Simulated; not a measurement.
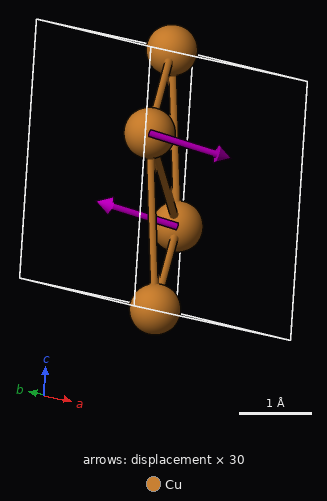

A relaxation of solid Cu (a generated structure, set up in P-1) (coarse preliminary run). The starting structure is drawn; purple arrows show the displacements (the part carried along by the change of the cell is left out), 30 times their true length.

The picture is a ball-and-stick view of the cell of the calculation, seen from a free direction.

Theory: DFT PBE, scalar-relativistic, plane waves, PAW. Settings: plane-wave cutoff 420 eV; k-point mesh 6 × 6 × 6; occupations gaussian; smearing width 0.1 eV; no spin polarisation; cell and atoms relaxed; force threshold 0.04 eV/Å; at most 70 steps.

> What did the optimiser do to the structure, and how much energy did it gain?

After 10 accepted moves (15 points after the start) the energy has fallen by 0.172 eV per cell of the calculation. Largest force component: 0.095 eV/Å at the start, 0.00035 eV/Å at the end. Pressure: 2.80 GPa at the start and −0.03 GPa at the end. The line search rejected the trial steps at points 5, 11, 13 of the run, counted from 0. At 2 points the geometry stayed and the basis and grid were re-selected for the new cell (energy shift of 17.1 meV per cell of the calculation at most each time). The largest moves relative to the cell, 0.042 Å, are those of Cu atoms. The volume changes by +1.6 %, with a 2.509 → 2.619 Å (+4.4 %), b 3.935 → 3.555 Å (−9.7 %), c 4.043 → 4.449 Å (+10.1 %), α 62.8° → 66.5°, β 86.2° → 72.9°, γ 88.7° → 90.0°. Near-neighbour distances that change, for instance: Cu–Cu 2.901 → 2.557 Å, Cu–Cu 2.836 → 2.556 Å, Cu–Cu 2.813 → 2.557 Å, Cu–Cu 2.715 → 2.557 Å. The space group (tolerance 0.01 Å) goes from P-1 (No. 2) to Immm (No. 71).

Limits of the set-up: the k-point mesh may be coarse for a cell with partly filled bands.

Time and hardware: the PBE cell relaxation behind this (3 atoms in its input) needed 98 s on one thread of Arm Neoverse V2, with a peak memory of 0.39 GiB. Command: `dft run input.yaml --threads 1 --pin off --max-ram 2560MiB --backend cpu --events-out ev --progress --plain --runs-dir out`. The host was shared, so the time is rough. The program was a development build.
